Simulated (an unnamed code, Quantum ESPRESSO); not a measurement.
# Gate doping of 1T-GeCl2, 1 layer, part 2 of 7

How rigid are the bands of 1T-GeCl2, 1 layer under field-effect doping?

Quantum ESPRESSO 7.5; plane-wave DFT, LDA, GBRV ultrasoft pseudopotentials; geometry by the unnamed code with PAW datasets.

So far: The structure; Geometry from the unnamed code.

## (3) SCF with pw.x: neutral sheet, no gate

The neutral sheet is the reference for densities and bands.

Level of this step: plane-wave DFT, LDA, GBRV ultrasoft pseudopotentials (Quantum ESPRESSO 7.5).

Contents of g0.in:

```
&control
  prefix = 'g0'
  outdir = './out'
  pseudo_dir = './pseudo'
  calculation = 'scf'
  tprnfor = .true.
  tefield = .true.
  dipfield = .true.
/
&system
  ibrav = 0
  nat = 3
  ntyp = 2
  ecutwfc = 40
  ecutrho = 200
  occupations = 'smearing'
  smearing = 'fd'
  degauss = 0.004
  edir = 3
  emaxpos = 0.223885
  eopreg = 0.01
  eamp = 0.0
  nbnd = 20
/
&electrons
  conv_thr = 1e-07
  mixing_beta = 0.4
  electron_maxstep = 120
  mixing_mode = 'local-TF'
/
ATOMIC_SPECIES
  Cl  35.4500  cl_lda_v1.4.uspp.F.UPF
  Ge  72.6300  ge_lda_v1.4.uspp.F.UPF
CELL_PARAMETERS angstrom
  3.93844603815693 0.00000000000000 0.00000000000000
  -1.96922301907847 3.41079432047808 -0.00000000000000
  0.00000000000000 0.00000000000000 24.58830051540000
ATOMIC_POSITIONS crystal
  Cl  0.666666666667 0.333333333333 0.440253082056
  Ge  0.000000000000 -0.000000000000 0.500000056772
  Cl  0.333333333333 0.666666666667 0.559746861172
K_POINTS automatic
  12 12 1 0 0 0
```

The run is started by

```
$ OMP_NUM_THREADS=1 mpirun -n 4 pw.x -nk 4 -in g0.in > g0.out
```

Log:

```text
Program PWSCF v.7.5 starts
[citation notice left out]

     Parallel version (MPI & OpenMP), running on       4 processor cores
     Number of MPI processes:                 4
     Threads/MPI process:                     1

     MPI processes distributed on     1 nodes
[...]
Current dimensions of program PWSCF are:
     Max number of different atomic species (ntypx) = 10
     Max number of k-points (npk) =  40000
     Max angular momentum in pseudopotentials (lmaxx) =  4
     Presently no symmetry can be used with electric field

     K-points division:     npool     =       4
     Subspace diagonalization in iterative solution of the eigenvalue problem:
     a serial algorithm will be used

     G-vector sticks info
     --------------------
     sticks:   dense  smooth     PW     G-vecs:    dense   smooth      PW
     Sum         757     595    199               106397    75937   13937

     Using Slab Decomposition

     bravais-lattice index     =            0
     lattice parameter (alat)  =       7.4426  a.u.
     unit-cell volume          =    2228.9768 (a.u.)^3
     number of atoms/cell      =            3
     number of atomic types    =            2
     number of electrons       =        28.00
     number of Kohn-Sham states=           20
     kinetic-energy cutoff     =      40.0000  Ry
     charge density cutoff     =     200.0000  Ry
     scf convergence threshold =      1.0E-07
     mixing beta               =       0.4000
     number of iterations used =            8  local-TF  mixing
     Exchange-correlation=  SLA  PZ   NOGX NOGC
                           (   1   1   0   0   0   0   0)

     celldm(1)=   7.442584  celldm(2)=   0.000000  celldm(3)=   0.000000
     celldm(4)=   0.000000  celldm(5)=   0.000000  celldm(6)=   0.000000

     crystal axes: (cart. coord. in units of alat)
               a(1) = (   1.000000   0.000000   0.000000 )
               a(2) = (  -0.500000   0.866025  -0.000000 )
               a(3) = (   0.000000   0.000000   6.243148 )

     reciprocal axes: (cart. coord. in units 2 pi/alat)
               b(1) = (  1.000000  0.577350 -0.000000 )
               b(2) = (  0.000000  1.154701  0.000000 )
               b(3) = ( -0.000000  0.000000  0.160176 )

     PseudoPot. # 1 for Cl read from file:
     ./pseudo/cl_lda_v1.4.uspp.F.UPF
     Pseudo is Ultrasoft + core correction, Zval =  7.0
     Generated by new atomic code, or converted to UPF format
     Using radial grid of  909 points,  6 beta functions with:
                l(1) =   0
                l(2) =   0
                l(3) =   1
                l(4) =   1
                l(5) =   2
                l(6) =   2
     Q(r) pseudized with  8 coefficients,  rinner =    1.300   1.300   1.300
                                                       1.300   1.300

     PseudoPot. # 2 for Ge read from file:
     ./pseudo/ge_lda_v1.4.uspp.F.UPF
     Pseudo is Ultrasoft + core correction, Zval = 14.0
     Generated by new atomic code, or converted to UPF format
     Using radial grid of  873 points,  6 beta functions with:
                l(1) =   0
                l(2) =   0
                l(3) =   1
                l(4) =   1
                l(5) =   2
                l(6) =   2
     Q(r) pseudized with  8 coefficients,  rinner =    1.400   1.400   1.400
                                                       1.400   1.400

     atomic species   valence    mass     pseudopotential
     Cl                7.00    35.45000     Cl( 1.00)
     Ge               14.00    72.63000     Ge( 1.00)

     No symmetry found

   Cartesian axes

     site n.     atom                  positions (alat units)
         1        Cl     tau(   1) = (   0.5000000   0.2886751   2.7485650  )
         2        Ge     tau(   2) = (   0.0000000   0.0000000   3.1215742  )
         3        Cl     tau(   3) = (  -0.0000000   0.5773503   3.4945824  )

     number of k points=    74  Fermi-Dirac smearing, width (Ry)=  0.0040
                       cart. coord. in units 2pi/alat
        k(    1) = (   0.0000000   0.0000000   0.0000000), wk =   0.0138889
        k(    2) = (   0.0000000   0.0962250   0.0000000), wk =   0.0277778
        k(    3) = (   0.0000000   0.1924501   0.0000000), wk =   0.0277778
        k(    4) = (   0.0000000   0.2886751   0.0000000), wk =   0.0277778
        k(    5) = (   0.0000000   0.3849002   0.0000000), wk =   0.0277778
        k(    6) = (   0.0000000   0.4811252   0.0000000), wk =   0.0277778
        k(    7) = (   0.0000000  -0.5773503   0.0000000), wk =   0.0138889
        k(    8) = (   0.0833333   0.0481125   0.0000000), wk =   0.0277778
        k(    9) = (   0.0833333   0.1443376   0.0000000), wk =   0.0277778
        k(   10) = (   0.0833333   0.2405626   0.0000000), wk =   0.0277778
[...]
k(   74) = (  -0.5000000  -0.8660254   0.0000000), wk =   0.0138889

     Dense  grid:   106397 G-vectors     FFT dimensions: (  36,  36, 216)

     Smooth grid:    75937 G-vectors     FFT dimensions: (  30,  30, 192)

     Initial potential from superposition of free atoms

     starting charge      27.9993, renormalised to      28.0000

     negative rho (up, down):  3.034E-02 0.000E+00

     Adding external electric field

     Computed dipole along edir(3) :
        Dipole               -0.0000 Ry au,         -0.0000 Debye
        Dipole field         -0.0000 Ry au,

        Potential amp.        0.0000 Ry
        Total length         46.0005 bohr

     Starting wfcs are   17 randomized atomic wfcs +    3 random wfcs

     Self-consistent Calculation

     iteration #  1     ecut=    40.00 Ry     beta= 0.40
     Davidson diagonalization with overlap
     ethr =  1.00E-02,  avg # of iterations =  6.5

     Threshold (ethr) on eigenvalues was too large:
     Diagonalizing with lowered threshold

     Davidson diagonalization with overlap
     ethr =  3.76E-04,  avg # of iterations =  2.1

     negative rho (up, down):  3.129E-02 0.000E+00

     Adding external electric field

     Computed dipole along edir(3) :
        Dipole               -0.0001 Ry au,         -0.0003 Debye
        Dipole field         -0.0000 Ry au,

        Potential amp.        0.0001 Ry
        Total length         46.0005 bohr

     total energy              =    -279.82075417 Ry
     estimated scf accuracy    <       0.10187816 Ry

     iteration #  2     ecut=    40.00 Ry     beta= 0.40
[...]
negative rho (up, down):  3.228E-02 0.000E+00

[...]
Dipole                0.0053 Ry au,          0.0135 Debye
[...]
total energy              =    -279.80428750 Ry
     estimated scf accuracy    <       0.04386510 Ry

     iteration #  3     ecut=    40.00 Ry     beta= 0.40
[...]
negative rho (up, down):  3.149E-02 0.000E+00

[...]
Dipole                0.0215 Ry au,          0.0546 Debye
[...]
total energy              =    -279.81051489 Ry
     estimated scf accuracy    <       0.00210554 Ry

     iteration #  4     ecut=    40.00 Ry     beta= 0.40
[...]
negative rho (up, down):  3.193E-02 0.000E+00

[...]
Dipole                0.0336 Ry au,          0.0854 Debye
[...]
total energy              =    -279.81058468 Ry
     estimated scf accuracy    <       0.00031968 Ry

     iteration #  5     ecut=    40.00 Ry     beta= 0.40
[...]
negative rho (up, down):  3.291E-02 0.000E+00

[...]
Dipole                0.0428 Ry au,          0.1088 Debye
[...]
total energy              =    -279.81063543 Ry
     estimated scf accuracy    <       0.00011513 Ry

     iteration #  6     ecut=    40.00 Ry     beta= 0.40
[...]
negative rho (up, down):  3.201E-02 0.000E+00

[...]
Dipole                0.0418 Ry au,          0.1063 Debye
[...]
total energy              =    -279.81062289 Ry
     estimated scf accuracy    <       0.00005388 Ry

     iteration #  7     ecut=    40.00 Ry     beta= 0.40
[...]
negative rho (up, down):  3.104E-02 0.000E+00

[...]
Dipole                0.0315 Ry au,          0.0802 Debye
[...]
total energy              =    -279.81060209 Ry
     estimated scf accuracy    <       0.00003538 Ry

     iteration #  8     ecut=    40.00 Ry     beta= 0.40
[...]
negative rho (up, down):  3.122E-02 0.000E+00

[...]
Dipole                0.0182 Ry au,          0.0462 Debye
[...]
total energy              =    -279.81059507 Ry
     estimated scf accuracy    <       0.00001438 Ry

     iteration #  9     ecut=    40.00 Ry     beta= 0.40
[...]
negative rho (up, down):  3.086E-02 0.000E+00

[...]
Dipole                0.0132 Ry au,          0.0335 Debye
[...]
total energy              =    -279.81059033 Ry
     estimated scf accuracy    <       0.00000806 Ry

     iteration # 10     ecut=    40.00 Ry     beta= 0.40
[...]
negative rho (up, down):  2.960E-02 0.000E+00

[...]
Dipole                0.0027 Ry au,          0.0068 Debye
[...]
total energy              =    -279.81057996 Ry
     estimated scf accuracy    <       0.00000548 Ry

     iteration # 11     ecut=    40.00 Ry     beta= 0.40
[...]
negative rho (up, down):  2.966E-02 0.000E+00

[...]
Dipole                0.0006 Ry au,          0.0015 Debye
[...]
total energy              =    -279.81058138 Ry
     estimated scf accuracy    <       0.00000101 Ry

     iteration # 12     ecut=    40.00 Ry     beta= 0.40
[...]
negative rho (up, down):  2.959E-02 0.000E+00

[...]
Dipole                0.0002 Ry au,          0.0006 Debye
[...]
total energy              =    -279.81058135 Ry
     estimated scf accuracy    <       0.00000043 Ry

     iteration # 13     ecut=    40.00 Ry     beta= 0.40
[...]
negative rho (up, down):  2.955E-02 0.000E+00

[...]
Dipole                0.0004 Ry au,          0.0009 Debye
[...]
End of self-consistent calculation

          k = 0.0000 0.0000 0.0000 (  9567 PWs)   bands (ev):

   -28.7966 -28.7966 -28.7961 -28.7901 -28.7901 -19.3442 -18.6824 -11.2778
    -6.6545  -6.6545  -6.5628  -6.5628  -6.5210  -5.5827  -2.4738  -0.9822
    -0.9822   1.7599   1.9324   2.2699

          k = 0.0000 0.0962 0.0000 (  9563 PWs)   bands (ev):

   -28.7971 -28.7965 -28.7959 -28.7901 -28.7898 -19.3113 -18.6686 -11.3133
    -6.9992  -6.8125  -6.6622  -6.5111  -6.4791  -5.3817  -2.2526  -1.0496
    -0.9066   1.8908   1.9938   2.3719

          k = 0.0000 0.1925 0.0000 (  9581 PWs)   bands (ev):

   -28.7983 -28.7963 -28.7952 -28.7902 -28.7891 -19.2176 -18.6322 -11.4240
    -7.5547  -7.0502  -6.9511  -6.5017  -6.4372  -5.1338  -1.8436  -1.0065
    -0.7152   2.1509   2.2251   2.6566

          k = 0.0000 0.2887 0.0000 (  9551 PWs)   bands (ev):

   -28.7999 -28.7962 -28.7945 -28.7902 -28.7879 -19.0784 -18.5863 -11.6075
    -8.0798  -7.2896  -7.2127  -6.4940  -6.4500  -5.0996  -1.6299  -0.5817
    -0.4900   2.4307   2.5961   2.9159

          k = 0.0000 0.3849 0.0000 (  9543 PWs)   bands (ev):

   -28.8016 -28.7961 -28.7941 -28.7899 -28.7866 -18.9196 -18.5505 -11.8270
    -8.4919  -7.4892  -7.3520  -6.4973  -6.4876  -5.2408  -1.5031  -0.3066
    -0.1472   2.3766   2.9285   3.2800

          k = 0.0000 0.4811 0.0000 (  9499 PWs)   bands (ev):

   -28.8028 -28.7962 -28.7939 -28.7896 -28.7855 -18.7779 -18.5430 -12.0087
    -8.7525  -7.6201  -7.3851  -6.5222  -6.5129  -5.4065  -1.4238  -0.1982
     0.0836   2.1608   3.5884   3.8453

[...]
the Fermi energy is    -3.6277 ev

!    total energy              =    -279.81058143 Ry
     estimated scf accuracy    <       0.00000006 Ry
     smearing contrib. (-TS)   =      -0.00000000 Ry
     internal energy E=F+TS    =    -279.81058143 Ry

     The total energy is F=E-TS. E is the sum of the following terms:
     one-electron contribution =   -1270.89014093 Ry
     hartree contribution      =     644.32546219 Ry
     xc contribution           =     -75.80607843 Ry
     ewald contribution        =     422.56017574 Ry
     electric field correction =       0.00000000 Ry

     convergence has been achieved in  13 iterations

     negative rho (up, down):  2.955E-02 0.000E+00

     Forces acting on atoms (cartesian axes, Ry/au):

     atom    1 type  1   force =    -0.00000016   -0.00000003    0.01509408
     atom    2 type  2   force =     0.00000014    0.00000010    0.00033447
     atom    3 type  1   force =     0.00000002   -0.00000007   -0.01542855

     Total force =     0.021587     Total SCF correction =     0.000746

[...]
=------------------------------------------------------------------------------=
   JOB DONE.
=------------------------------------------------------------------------------=
[key lines of the parts left out:]
Dipole field          0.0000 Ry au,
```

This step gave:

```
free energy                          : -3807.0169 eV
Fermi energy                         : -3.628 eV
dipole along the normal              : 1.87e-4 e·Å
valence top, on the run's zero       : -4.918 eV
conduction bottom, on the run's zero : -2.474 eV
gap by band count                    : 2.444 eV
```

The run needed 13 iterations to bring the estimated error under 1e-07 Ry.

## (4) Density by pp.x

plot_num = 0 writes the valence density.

Contents of g0.rho.in:

```
&inputpp
  prefix = 'g0'
  outdir = './out'
  filplot = 'g0.rho.dat'
  plot_num = 0
/
```

The run is started by

```
$ OMP_NUM_THREADS=1 mpirun -n 4 pp.x -in g0.rho.in > g0.rho.out
```

Log:

```text
[banner, memory and clock lines left out]
Program POST-PROC v.7.5 starts

          URL

     ./out/g0.save/

     IMPORTANT: XC functional enforced from input :
     Exchange-correlation= PZ
                           (   1   1   0   0   0   0   0)
     Any further DFT definition will be discarded
     Please, verify this is what you really want

     negative rho (up, down):  2.955E-02 0.000E+00

     Adding external electric field

     Computed dipole along edir(3) :
        Dipole                0.0004 Ry au,          0.0009 Debye
        Dipole field          0.0000 Ry au,

        Potential amp.       -0.0002 Ry
        Total length         46.0005 bohr

     Calling punch_plot, plot_num =   0
     Writing data to file  g0.rho.dat
     Message from routine chdens:
     namelist plot not found or invalid, exiting
```

Numbers from this step:

```
electrons by integration : 28.00 e
```

The valence density, planar mean oscillates, so the rows of the table below give means over windows of 2.5 Å about each position, cut where the curve ends. Its maxima inside the range that stand out by 2 % of the span (Å: e/Å³): 11.2: 0.379, 12.3: 1.44, 13.4: 0.379. Its minima: 11.6: 0.292, 13.0: 0.292.

Mean over planes. Table of valence density, planar mean by z; means over each step:

| z (Å) | valence density, planar mean (e/Å³) |
| --- | --- |
| 5.0 | 0 |
| 7.5 | 2.4e-4 |
| 10.0 | 0.172 |
| 12.5 | 0.550 |
| 15.0 | 0.111 |
| 17.5 | 6.0e-5 |

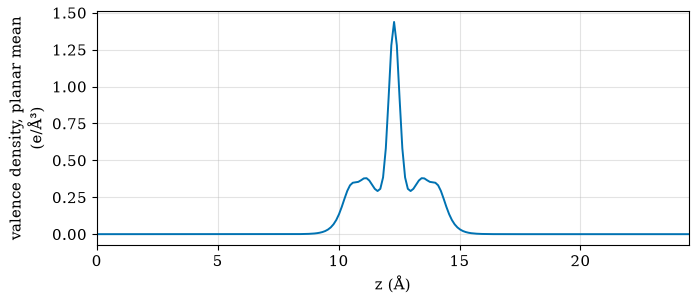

Valence density, planar mean against z.

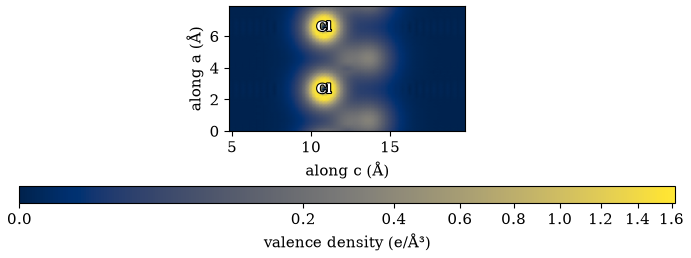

Valence density in the ca plane at fractional y = 0.333, with atoms of Cl within 0.2 Å of it. It is the smooth field of the valence electrons, not physical close to the nuclei. The colour scale is stretched toward low values. The far vacuum is left out of the map.

## (5) Electrostatic potential

The neutral sheet's potential is written as the reference.

Contents of g0.pot.in:

```
&inputpp
  prefix = 'g0'
  outdir = './out'
  filplot = 'g0.pot.dat'
  plot_num = 11
/
```

The run is started by

```
$ OMP_NUM_THREADS=1 mpirun -n 4 pp.x -in g0.pot.in > g0.pot.out
```

(Continued in part 3 of 7.)

[Logs are printed without paths, hosts, clocks, repeated set-up lines and the standing remarks that a program may print on its own settings, such as how far it seeks lower states.]

[Hosts, paths, dates, database ids (printed as entryN), source tags and the programs' standing remarks are cut or masked in the printed files.]

[Maps of the electrostatic potential energy from the unnamed code leave out the sawtooth potential of an applied field or a dipole correction, so their vacuum need not be flat; planar profiles and work functions include it.]
